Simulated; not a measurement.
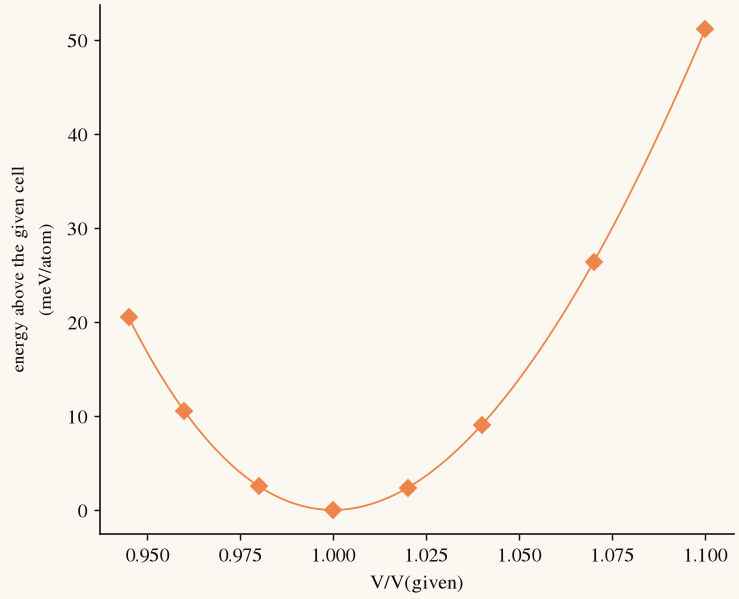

The picture above shows the energy above the given cell against V/V(given) for LaSe, space group Fm-3m (No. 225) (cell built by us, not taken from a database).

The given structure:
```cif
data_structure
_symmetry_space_group_name_H-M 'P 1'
_symmetry_Int_Tables_number 1
_cell_length_a 4.3178
_cell_length_b 4.3178
_cell_length_c 4.3178
_cell_angle_alpha 60.000
_cell_angle_beta 60.000
_cell_angle_gamma 60.000
_cell_volume 56.92
loop_
_atom_site_label
_atom_site_type_symbol
_atom_site_fract_x
_atom_site_fract_y
_atom_site_fract_z
_atom_site_occupancy
La1 La 0.50000 0.50000 0.50000 1
Se1 Se 0.00000 0.00000 0.00000 1
```

How it was computed, with an electronic-structure code: plane-wave density functional theory, PAW datasets, Gaussian smearing 0.05 eV: equation of state, the given cell scaled in volume with shape and atoms relaxed at each volume (as far as symmetry leaves them free); third-order Birch-Murnaghan fit. Level: PBE, no spin polarisation.

PAW set soft_2; wave cutoff 420 eV; k mesh 10×10×10; symmetry use detected.

V(given) is 28.46 Å³/atom.

This calculation gives: equilibrium volume 28.46 Å³/atom and bulk modulus 68.7 GPa.

Now Se is replaced by P on all its sites, which gives LaP in the same structure. Predict the effect.

The equilibrium volume falls from 28.46 to 27.73 Å³/atom (−2.6 %) and the bulk modulus rises from 68.7 to 72.2 GPa (+5.1 %).

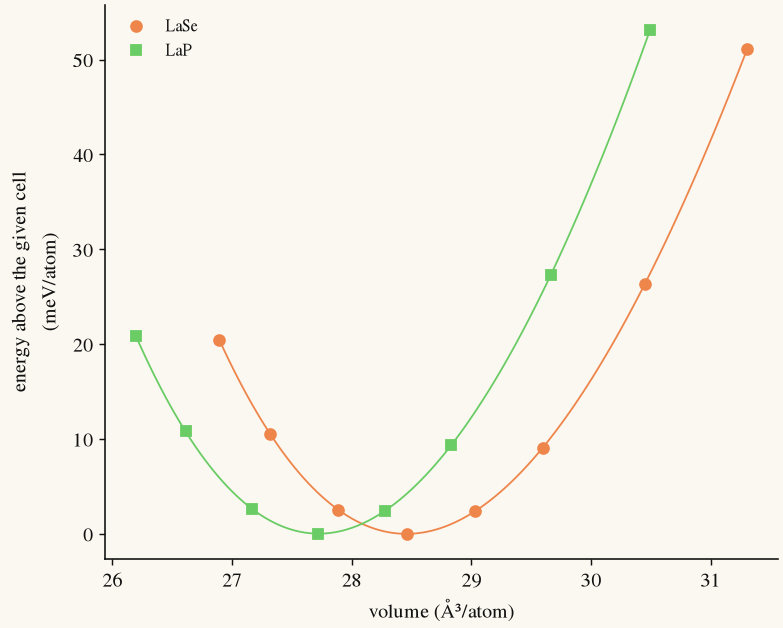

The two results together.

V0 and the bulk modulus come from third-order Birch–Murnaghan fits.

Timing: 16 of the runs behind this (PBE single point; inputs of 2 atoms) took 1.9 to 15 s of wall time each (median 2.7 s), on 2 threads of Arm Neoverse N1. Launch command: `dft run input.yaml --threads 2 --pin off --max-ram 3072MiB --backend cpu --events-out ev --progress --plain --runs-dir out`. The hosts were shared, so the times are rough. The program was a development build.
